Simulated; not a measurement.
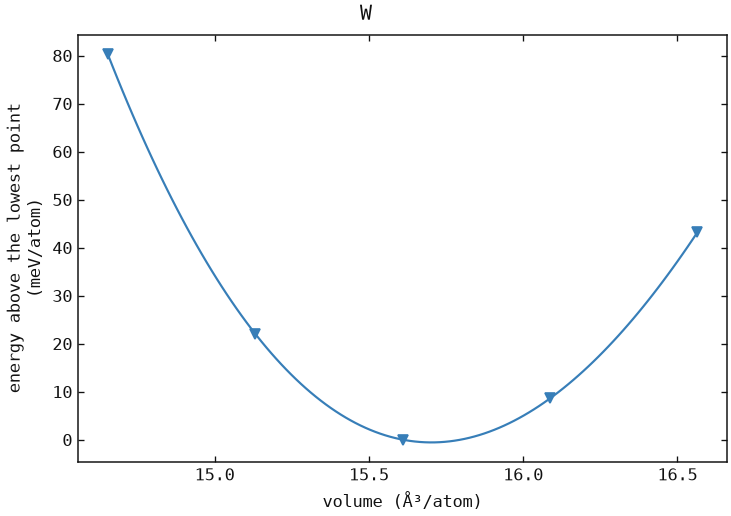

The figure shows the energy above the lowest point against volume for W, space group Im-3m (No. 229) (one of a set of cubic test structures, which need not be the stable phase).

Method: equation of state of a cubic crystal from periodic Kohn-Sham density functional theory without spin, third-order Birch-Murnaghan fit to the free energies; pressure corrected for the finite basis (development build). Level: HSE06.

structure type bcc; atoms in cell 1; space group number 229; lattice centring body-centred primitive; k mesh 6×6×6; occupation method Fermi–Dirac; occupation width 0.1 eV; wave cutoff 700 eV; datasets hard PAW; density tolerance 1e-10 eV; bands 18; density cutoff ratio 4; search for lower states default; exchange singularity regularized.

From this curve and the settings, what does the calculation give for the pressure at the same points?

The pressure falls from 26.3 GPa at volume 14.65 Å³/atom to −15.5 GPa at 16.56 Å³/atom, and changes sign near 15.71 Å³/atom.

| volume (Å³/atom) | pressure (GPa) |
| --- | --- |
| 14.65 | 26.3 |
| 15.13 | 13.1 |
| 15.61 | 2.0 |
| 16.09 | −7.5 |
| 16.56 | −15.5 |

Caveats: coarse k-mesh, values are not converged in k; pseudopotentials made with PBE, not this functional.
